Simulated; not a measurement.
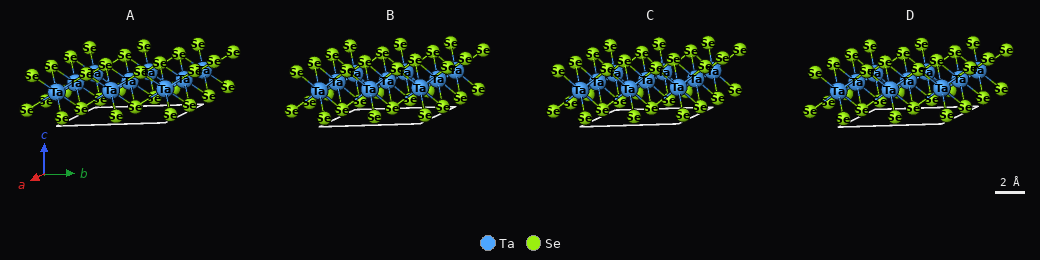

4 geometries from one relaxation of a free-standing layer of TaSe₂ (a generated structure, set up in P-3m1) (coarse preliminary run), in shuffled order. Style: ball-and-stick. Shown: the 2 × 2 repeat of the cell, outlined in the plane, without the vacuum, slightly off an axis.

Theory: DFT PBE, scalar-relativistic, plane waves, PAW. (plane-wave cutoff 420 eV; k-point mesh 6 × 6 × 1; occupations gaussian; smearing width 0.1 eV; no spin polarisation; cell and atoms relaxed; force threshold 0.04 eV/Å; at most 70 steps)

Put them in the order of the run, from the start to the converged end.

Answer. A, D, B, C. They are steps 0, 1, 3, 6, at +0.584 eV per cell of the calculation, +0.170 eV per cell of the calculation, +40.6 meV per cell of the calculation relative to the last. The energy falls by 0.584 eV per cell of the calculation in 4 accepted moves (6 points after the start). Largest force component: 0.16 eV/Å at the start, 0.0026 eV/Å at the end. The line search rejected the trial step at point 2 of the run, counted from 0. At 1 point the geometry stayed and the basis and grid were re-selected for the new cell (energy shift of 1.1 meV per cell of the calculation at most each time). The largest moves, 0.18 Å, are those of Se atoms. Ta stays in place. In the plane the drawn cell goes a 7.801 → 7.046 Å (−9.7 %), b 7.801 → 7.046 Å (−9.7 %). Among the contacts that change: Se–Ta 2.680 → 2.611 Å. Among the angles between lasting bonds that change: Ta–Se–Ta 93.4° → 84.9°, Se–Ta–Se 86.6° → 95.1°, Se–Ta–Se 93.4° → 84.9°. The program noted that it reset the height of the cell. The run took 38 s on 1 thread of Arm Neoverse V2, with other jobs on the host, peak memory 0.54 GiB.

Limits of the set-up: the cell has an odd number of electrons but was run without spin polarisation; an odd number of electrons was run without spin polarisation, which fails if the electron would localise.
